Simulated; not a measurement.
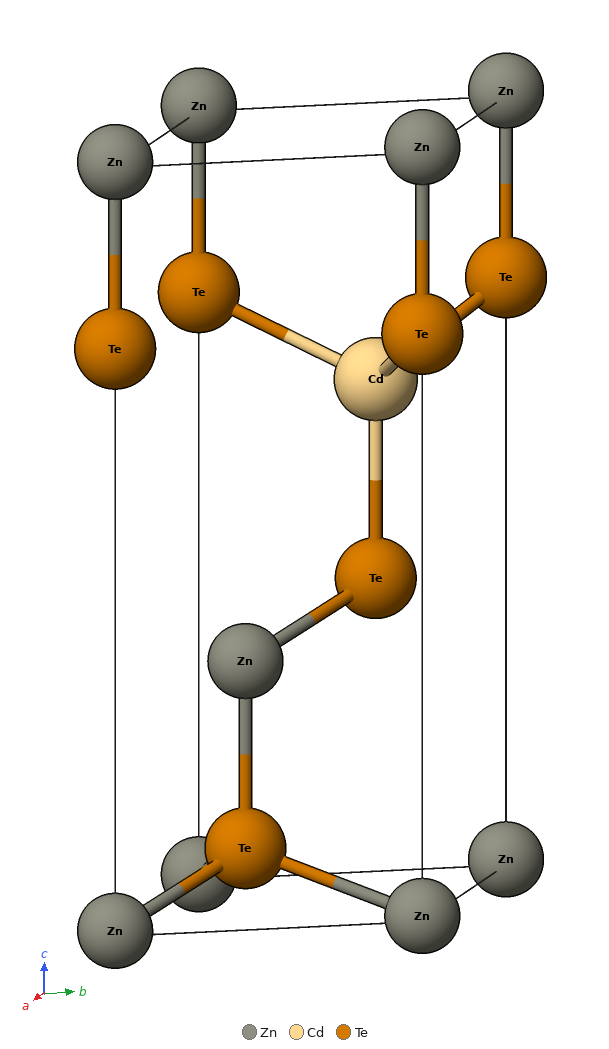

The figure gives a ball-and-stick picture of the atoms, viewed slightly off an axis. One conventional unit cell is framed, with atoms on its boundary repeated. Cell: a = 4.47 Å, b = 4.47 Å, c = 11.00 Å, α = 90.00°, β = 90.00°, γ = 120.00°.

The initial geometry was a structure type filled with these elements by a generator (whether the compound takes this form wasn't checked). Earlier steps of the study, as a rule a relaxation of our own, may have changed the cell and positions, so they can lie some per cent off the listed ones. It was the input of a calculation with the program.

**What structure is drawn here?**

It has the composition Zn₂CdTe₃. It is primitive hexagonal, space group P3m1 (No. 156). Atoms per cell: 6 (2 Zn, 1 Cd, 3 Te). The coordination shell of Zn holds four Te in a tetrahedral arrangement at about 2.7 Å. Cd sits among four Te in a distorted tetrahedral arrangement at about 2.8 Å. Te takes three kinds of site: 1a with three Cd and one Zn in a distorted tetrahedral arrangement (about 2.8 Å to Cd, 2.7 Å to Zn); 1b with three Zn and one Cd in a tetrahedral arrangement (about 2.7 Å to Zn, 2.8 Å to Cd); 1c with four Zn in a tetrahedral arrangement at about 2.7 Å. The bonds build a three-dimensional framework.

Level of theory: DFT PBE, scalar-relativistic, plane waves, PAW. Settings were 420 eV cutoff, k-points on a 6×6×4 grid, Gaussian smearing of 0.02 eV, no spin polarisation.

**How large a gap does the method give, if there is one?**

A semiconductor at this level, with a gap of 0.71 eV, direct.

**List the Bader charges.**

Zn +0.54 e; Cd +0.50 e; Te -0.53 e.

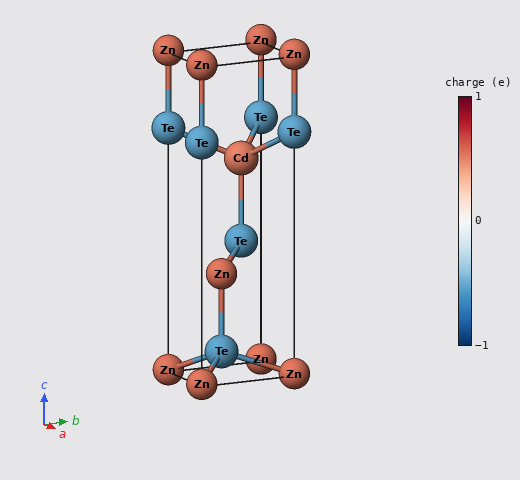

The atoms coloured by those charges. The run's cell of 6 atoms is drawn.

**Do the forces and the stress vanish for this geometry?**

Yes. All forces vanish to within 0.01 eV/Å. The pressure is 0.0 GPa, close to zero.

Cost: the PBE single point behind this (6 atoms in its input) took 3.4 min of wall time on one thread of Arm Neoverse V2, with a peak memory of 0.98 GiB. Launch command: `dft run input.yaml --threads 1 --pin off --max-ram 2560MiB --backend cpu --events-out ev --progress --plain --runs-dir out`. The host was shared, and the program was a development build.
